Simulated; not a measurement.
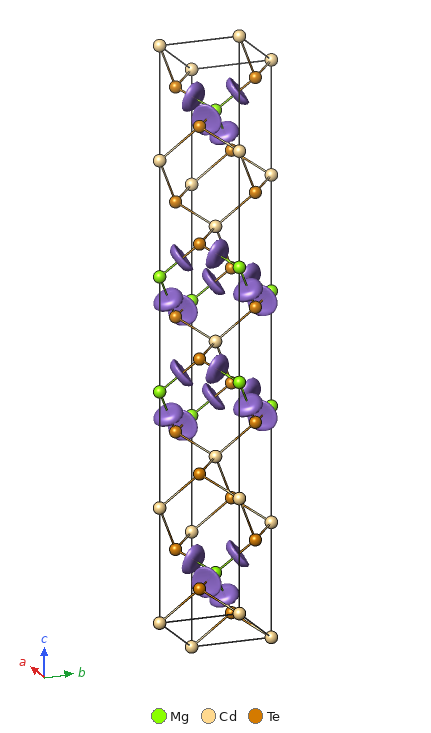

*Mg2Cd3Te5. Isosurface of the electron localisation function at 0.75 (purple), seen at an oblique angle. Core shells and regions of very low density are left out. Sticks mark near contacts.*

Space group I-4m2; a structure generated by program, which may or may not match a known phase.

Level of theory: DFT PBE, scalar-relativistic, plane waves, PAW.

> Describe the localisation domains.

The surface consists of 16 lobes of the valence shell of Te pointing towards Mg (polar bonds), counted in one cell of 20 atoms. Any copies at cell faces, edges or corners count once.

Values along the shortest contacts:
Mg–Te (2.82 Å): the ELF peaks at about 0.85 in the valence shell of Te, 1.4 Å from its nucleus, and is about 0.85 at the midpoint. Cd–Te (2.86 Å): the ELF is about 0.50 at the midpoint and 0.15 at its lowest between the atoms.

> Does the calculation give a band gap?

It is gapped, with a Kohn–Sham gap of 1.2 eV on the k-point mesh, an upper bound to the gap of this method.

The PBE cell relaxation behind this (10 atoms in its input) took 7.1 min of wall time on 4 threads of Intel Xeon at 2.5 GHz (Skylake/Cascade Lake), with a peak memory of 1.9 GiB. The host was shared, so the time is rough. The program was a development build.
